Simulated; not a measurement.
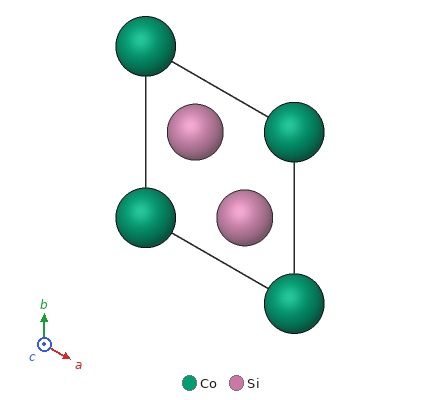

CoSi2 (P6/mmm, No. 191): the geometry relaxed with DFT PBEsol, scalar-relativistic, plane waves, PAW; the starting structure was generated, so it need not be a known form of this composition.

```xyz
3
Lattice="4.1111 0.0000 0.0000 -2.0556 3.5603 0.0000 0.0000 0.0000 2.4909" Properties=species:S:1:pos:R:3 pbc="T T T"
Co    0.0000    0.0000    0.0000
Si    0.0000    2.3736    1.2454
Si    2.0556    1.1868    1.2454
```

Q: What will a dark-field STEM-like image along [001] show? Simulated incoherent Z contrast: every atom adds Z^1.7 spread by a probe of 1.30 Å full width; channelling and multiple scattering are left out. The probe carries 25 % of its weight in a tail 2.5 times as wide. Shot noise was added.

A: The columns repeat on a hexagonal net with a repeat of 4.11 Å (plane group p6mm). The brightest columns hold 1 Co per repeat; in falling brightness follow 1 Si (about 30 %). Brightness is counted from the darkest point of the image. The shortest distance between visible columns is 2.37 Å in projection. Along the beam the structure repeats every 2.49 Å (by the cell; the image doesn't show it).

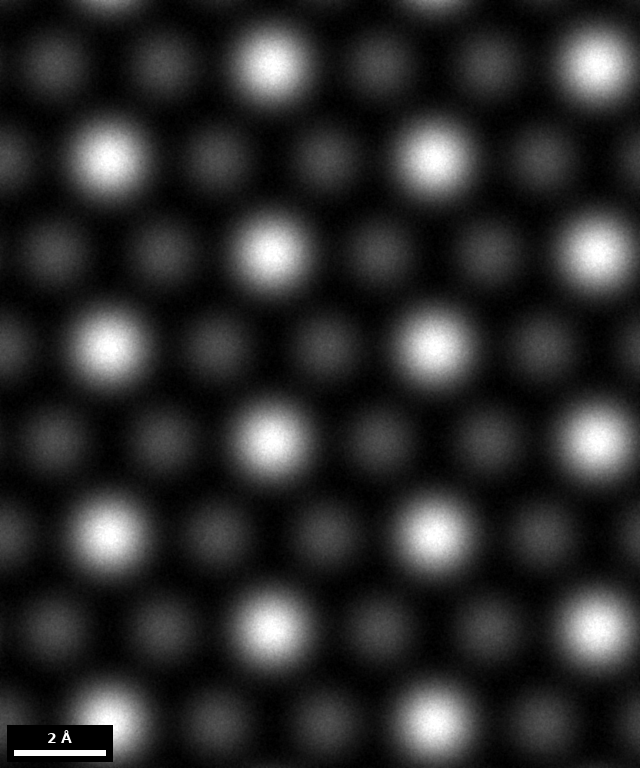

The simulated image.

Run time: the PBEsol cell relaxation behind this (3 atoms in its input) took 84 s (wall time) on 4 threads of Arm Neoverse N1. Launch command: `dft run input.yaml --threads 4 --pin off --max-ram 4096MiB --backend cpu --events-out ev --progress --plain --runs-dir out`. The host was shared, so the time is rough. The program was a development build.
